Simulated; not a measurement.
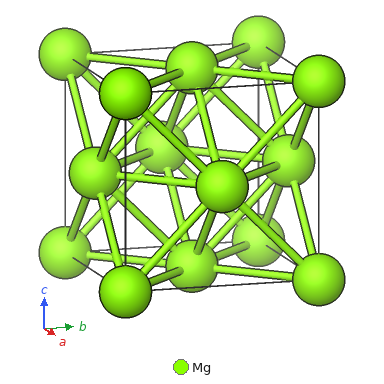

System: Mg, space group Fm-3m (No. 225). The picture shows the conventional cell.

Structure:
```xyz
1
Lattice="0.0000 2.2164 2.2164 2.2164 0.0000 2.2164 2.2164 2.2164 0.0000" Properties=species:S:1:pos:R:3 pbc="T T T"
Mg    0.0000    0.0000    0.0000
```

One of the inputs:
```
crystal:
  lattice:
    - [0.0, 2.1864418054, 2.1864418054]
    - [2.1864418054, 0.0, 2.1864418054]
    - [2.1864418054, 2.1864418054, 0.0]
  atoms:
    - { symbol: Mg, position: [0.0, 0.0, 0.0] }
hamiltonian:
  xc: lda
  pseudopotentials:
    kind: paw
    paw:
      Mg: "pseudopotentials/Mg.paw"
basis:
  ecutwfc: 420
  fft_grid_basis: typed
kpoints:
  mp_grid: { grid: [14, 14, 14], shift: [0, 0, 0] }
magnetization:
  spin_polarized: false
scf:
  occupations: { method: fermi_dirac, width: 0.1 }
  lower_state_search: "off"
output:
  stress: true
```

Method: plane-wave DFT, scalar-relativistic PAW made under PBE with cores redone for the functional, no dispersion; the given relaxed cell is scaled uniformly, energy at zero smearing counts from the unscaled cell, pressure at the given Fermi-Dirac smearing is positive in compression. Level: LDA, no spin polarisation.

- wave cutoff: 420 eV
- smearing width: 0.1 eV
- k mesh: 14×14×14

V(given) is 21.78 Å³/atom.

What does the calculation give for the energy change per atom against V/V(given)? The V/V(given) takes the values 0.88, 0.92, 0.96, 1.00, 1.04, 1.08, 1.12.

A third-order Birch–Murnaghan fit gives V0 = 21.81 Å³/atom, B0 = 38.7 GPa and B′ = 4.0. The energy change per atom is 48.25 meV at V/V(given) 0.88 and 30.52 meV at 1.12; the lowest computed point is at V/V(given) 1.00 (0.00 meV), and no other minimum shows.

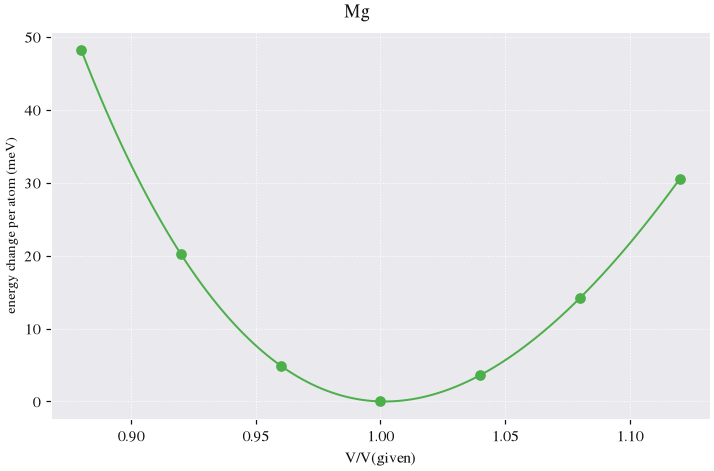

Timing: 7 timed runs behind this took 0.72 to 1.1 s of wall time each (median 0.78 s), on 2 threads of Arm Neoverse V1. The hosts were shared with other jobs. The program was a development build.
